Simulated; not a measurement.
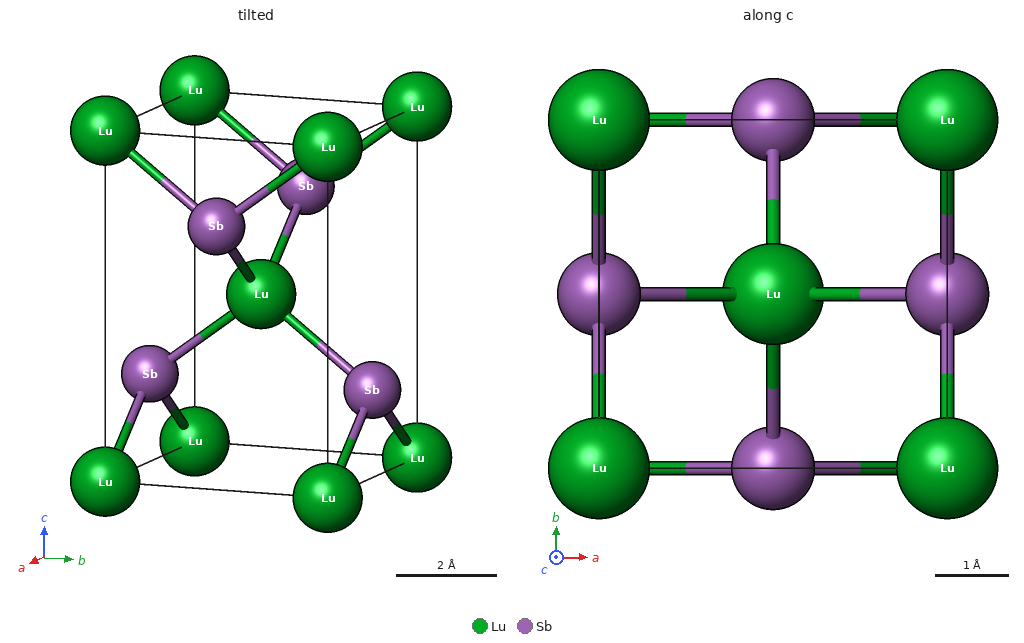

Structure drawing (ball-and-stick), viewed slightly off an axis and along the c axis. The frame is the conventional unit cell; atoms at its boundary are shown with their periodic copies.

LuSb, space group I-4m2 (No. 119), a = 4.811 Å, b = 4.811 Å, c = 7.161 Å, α = 90.00°, β = 90.00°, γ = 90.00°. Provenance: a structure type filled with these elements by a generator (whether the compound takes this form wasn't checked). The cell was then strained or its atoms displaced on purpose. A calculation with the program used it as input.

This one geometry was computed with an electronic-structure code (DFT, plane waves, PAW) at three levels of theory: r2SCAN, PBE and HSE06. It was relaxed with r2SCAN and then strained.

**How does the band gap change with the level of theory?**

PBE: a gap of 1.43 eV, direct; r2SCAN: a gap of 1.72 eV, direct; HSE06: a gap of 2.08 eV, direct.

**Collect the results in a table.**

| level | cutoff (eV) | k-mesh of the run's cell | gap (eV) | pressure (GPa) |
| --- | --- | --- | --- | --- |
| r2SCAN | 500 | 6×6×6 | 1.72 | -2.1 |
| PBE | 420 | 6×6×6 | 1.43 | -1.3 |
| HSE06 | 420 | 4×4×4 | 2.08 | -1.4 |

Gaps are taken on the k-mesh, the band path or extra points of each run.

Wall times with 2 atoms in the input: PBE single point, 4.4 s; r2SCAN single point, 9.7 s; HSE06 single point, 56 s. They ran on 4 threads (processor not recorded). This isn't a like-for-like benchmark. The program was a development build.
